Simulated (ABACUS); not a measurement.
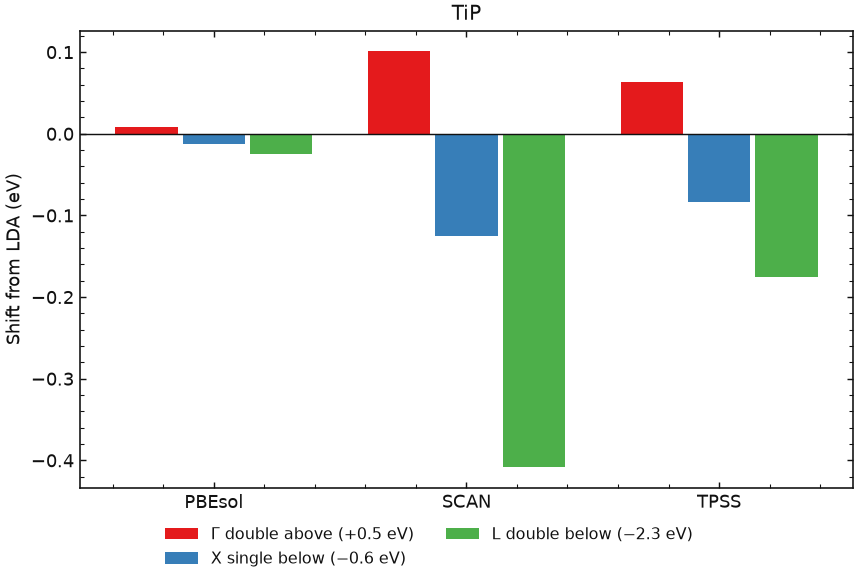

Levels near the Fermi level of zincblende TiP, space group F-43m (No. 216), 2 atoms in the primitive cell (cubic a = 5.551 Å), a metal, by four methods on one cell, as shifts from LDA. Each level is counted from the Fermi level of its run and named by k point, degeneracy (spin aside) and side; the legend gives its LDA energy. The cell is at −4 GPa in LDA.

### Which method departs most from LDA, and how?

SCAN: it moves Γ double above by +0.10 eV, X single below by −0.12 eV and L double below by −0.41 eV. At these levels the other methods stay within 0.17 eV of LDA.

| method | Γ double above (eV) | X single below (eV) | L double below (eV) |
| --- | --- | --- | --- |
| LDA | 0.51 | −0.60 | −2.31 |
| PBEsol | 0.52 | −0.62 | −2.33 |
| SCAN | 0.61 | −0.73 | −2.71 |
| TPSS | 0.57 | −0.69 | −2.48 |

Settings. LDA: SG15 ONCV 1.2 PBE, 6×6×6 k mesh, 1143 eV cutoff, Fermi-Dirac smearing of 0.05 eV (ABACUS 3.10.1). PBEsol: SG15 ONCV 1.2 PBE, 6×6×6 k mesh, 1143 eV cutoff, Fermi-Dirac smearing of 0.05 eV (ABACUS). SCAN: SG15 ONCV 1.2 PBE, 6×6×6 k mesh, 1143 eV cutoff, Fermi-Dirac smearing of 0.05 eV (ABACUS 3.10.1). TPSS: SG15 ONCV 1.2 PBE, 6×6×6 k mesh, 1143 eV cutoff, Fermi-Dirac smearing of 0.05 eV (ABACUS). No run carries moments or holds spin-orbit coupling.

The potentials were made for another functional. The k mesh is thin for a metal, so its Fermi level is uncertain. The cell was built by a generator and needn't be a form met in nature. The Fermi levels are those of this mesh and smearing.

Wall times with 2 atoms in the input: LDA band structure, 14 s; PBEsol band structure, 16 s; TPSS band structure, 35 s; SCAN band structure, 47 s. They ran on 4 MPI ranks of AMD EPYC 7571. Launch command: `OMP_NUM_THREADS=1 mpirun -np 4 abacus > log`. The times give a sense of scale, and aren't a controlled comparison. The hosts were shared with other jobs.
